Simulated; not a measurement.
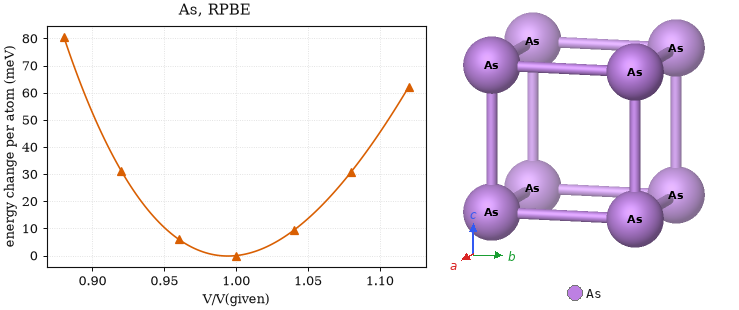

Plotted: energy change per atom against V/V(given) for As, space group Pm-3m (No. 221). The conventional cell is drawn beside the plot.

Starting cell:
```xyz
1
Lattice="2.7537 0.0000 0.0000 0.0000 2.7537 0.0000 0.0000 0.0000 2.7537" Properties=species:S:1:pos:R:3 pbc="T T T"
As    0.0000    0.0000    0.0000
```

Method: plane-wave DFT, scalar-relativistic PAW made under PBE with cores redone for the functional, no dispersion; the given relaxed cell is scaled uniformly, energy at zero smearing counts from the unscaled cell, pressure at the given Fermi-Dirac smearing is positive in compression. Level: RPBE, no spin polarisation.

```tsv
setting	value
wave cutoff	420 eV
smearing width	0.1 eV
k mesh	13×13×13
```

V(given) is 20.88 Å³/atom.

From this curve and the settings, what does the calculation give for the pressure at the same points?

The pressure falls from 12.18 GPa at V/V(given) 0.88 to −6.73 GPa at 1.12, and changes sign near 1.00.

| V/V(given) | pressure (GPa) |
| --- | --- |
| 0.88 | 12.18 |
| 0.92 | 7.03 |
| 0.96 | 2.92 |
| 1.00 | −0.35 |
| 1.04 | −2.96 |
| 1.08 | −5.05 |
| 1.12 | −6.73 |

Cost: 7 timed runs behind this (RPBE equation of state) needed 0.64 to 0.98 s of wall time each (median 0.75 s), on 2 threads (processor not recorded). The program was a development build.
